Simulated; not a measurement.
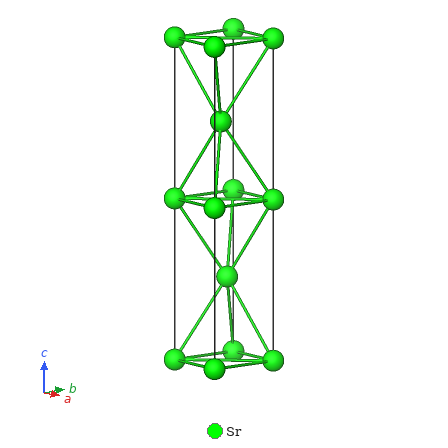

System: Sr, space group P6_3/mmc (No. 194). The picture shows the cell.

Structure:
```
CELL_PARAMETERS angstrom
4.27551 0.00000 0.00000
-2.13775 3.70270 0.00000
0.00000 0.00000 13.96972
ATOMIC_POSITIONS crystal
Sr 0.00000 0.00000 0.00000
Sr 0.33333 0.66667 0.25000
Sr 0.00000 0.00000 0.50000
Sr 0.66667 0.33333 0.75000
```

Method: elastic stress-strain coefficients at zero temperature from small strains of the given cell, Voigt order xx yy zz yz xz xy, Cartesian axes of the cell vectors; plane waves with PAW datasets, Γ-centred k mesh. Level: PBE, no spin polarisation.

wave cutoff 420 eV; k mesh 12×12×4; occupations Fermi–Dirac; smearing width 0.15 eV; ions relaxed; strain amplitude 0.005.

Describe the result: the Young's modulus as a function of direction in the xy, xz and yz planes.

Over all directions E runs from 14.0 to 26.0 GPa, a ratio of 1.86. E is 14.9 GPa along x, 14.9 GPa along y and 26.0 GPa along z, and 14.0 GPa along the body diagonal x + y + z. The Hill averages are K = 11.8 GPa and G = 6.2 GPa, Poisson's ratio 0.28; K/G = 1.90.

Stiffness matrix C (GPa), Voigt order:
|  | xx | yy | zz | yz | xz | xy |
| --- | --- | --- | --- | --- | --- | --- |
| xx | 20.4 | 10.4 | 4.3 | 0.0 | 0.0 | 0.0 |
| yy | 10.4 | 20.4 | 4.3 | 0.0 | 0.0 | 0.0 |
| zz | 4.3 | 4.3 | 27.2 | 0.0 | 0.0 | 0.0 |
| yz | 0.0 | 0.0 | 0.0 | 5.6 | 0.0 | 0.0 |
| xz | 0.0 | 0.0 | 0.0 | 0.0 | 5.6 | 0.0 |
| xy | 0.0 | 0.0 | 0.0 | 0.0 | 0.0 | 5.0 |

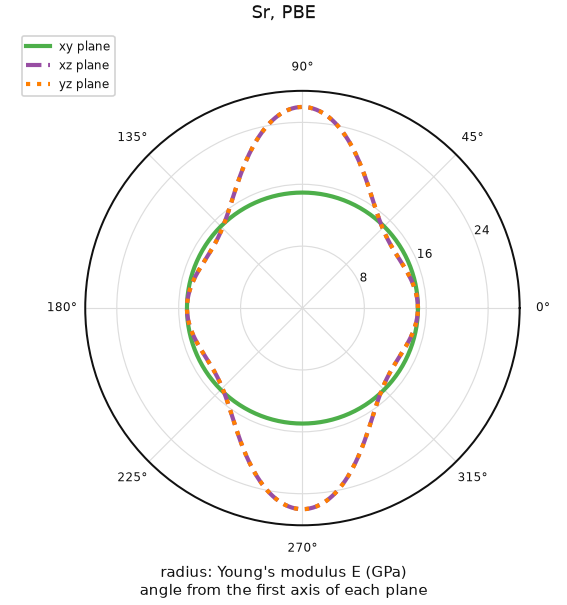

Caveats: metal sensitive to the k mesh.

Time and hardware: the PBE elastic-constant run behind this (4 atoms in its input) needed 11 min on one thread of Intel Xeon at 2.7 GHz, with a peak memory of 1.2 GiB. Command: `dft run input.yaml --threads 1 --pin off --max-ram 2560MiB --backend cpu --events-out ev --progress --plain --runs-dir out`. The host was shared with other jobs. The program was a development build.
